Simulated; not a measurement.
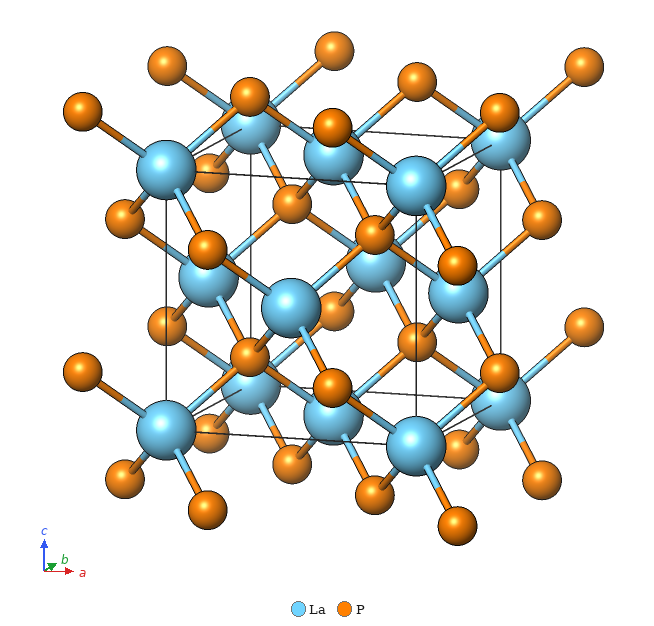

Ball-and-stick representation of a periodic structure, projected slightly off an axis. One drawn cell (a repeat of the simulation cell) is framed, with atoms on its boundary repeated. The bonded neighbours beyond the faces are included.

LaP, a = 6.633 Å, b = 6.633 Å, c = 6.633 Å, α = 90.00°, β = 90.00°, γ = 90.65°. Strictly the space group is Imm2 (No. 44, within 0.01 Å). It is a distorted form of a face-centred cubic structure, space group F-43m (No. 216) within 0.25 Å: zinc blende (sphalerite type). The model was built from a structure type filled with these elements by a generator (whether the compound takes this form wasn't checked). The cell was then strained or its atoms displaced on purpose. It was run through an electronic-structure code as a DFT input.

This one geometry was computed with an electronic-structure code (DFT, plane waves, PAW) at three levels of theory: r2SCAN, PBE and HSE06. It was relaxed with r2SCAN and then strained.

Q: How does the band gap change with the level of theory?

A: PBE: a gap of 1.52 eV, indirect, though the smallest direct gap is only 3 meV larger; r2SCAN: a gap of 1.74 eV, direct; HSE06: a gap of 2.11 eV, direct.

Q: Collect the results in a table.

A:
| level | cutoff (eV) | k-mesh of the run's cell | gap (eV) | pressure (GPa) |
| --- | --- | --- | --- | --- |
| r2SCAN | 500 | 6×6×6 | 1.74 | 0.0 |
| PBE | 420 | 6×6×6 | 1.52 | -0.2 |
| HSE06 | 420 | 4×4×4 | 2.11 | -0.3 |

Gaps are taken on the k-mesh, the band path or extra points of each run.

Wall time of the runs with 2 atoms in the input: PBE single point, 1.7 s; r2SCAN single point, 3.9 s; HSE06 single point, 26 s. They ran on 4 threads (processor not recorded). Launch command: `dft run input.yaml --threads 4 --pin off --max-ram 3686MiB --backend cpu --events-out ev --progress --plain --runs-dir out`. The times give a sense of scale, and aren't a controlled comparison. The program was a development build.
